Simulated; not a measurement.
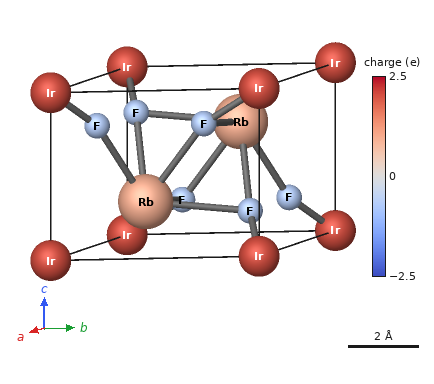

A ball-and-stick rendering, viewed slightly off an axis. The simulation cell is outlined; an atom on or near a face, edge or corner is repeated at each equivalent position. The atoms of this Rb$_{2}$IrF$_{6}$ cell are coloured by their Bader charge.

Theory: DFT, PAW plane waves, r2SCAN. Numerical settings: cutoff 500 eV, 7×7×7 k-mesh, Gaussian smearing of 0.054 eV, no spin polarisation.

Describe the charge distribution among the elements.

Answer. Most positive: Ir; most negative: F. Charges: about Rb +0.9 e; Ir +2.0 e; F -0.6 e.

About the cell: it is a generated cell, made by putting these elements into a known structure type (the compound may or may not exist in this form), and it is unrelaxed. The program was used for an electronic-structure calculation on it.

At this level of theory the cell isn't at rest (stretched, at -7 GPa and force components up to 1.3 eV/Å), so its distances can differ from those at equilibrium, the more so the softer the solid.

Cost: the run behind this (9 atoms in its input) took 86 s (wall time) on one thread (processor not recorded). The program was a development build.
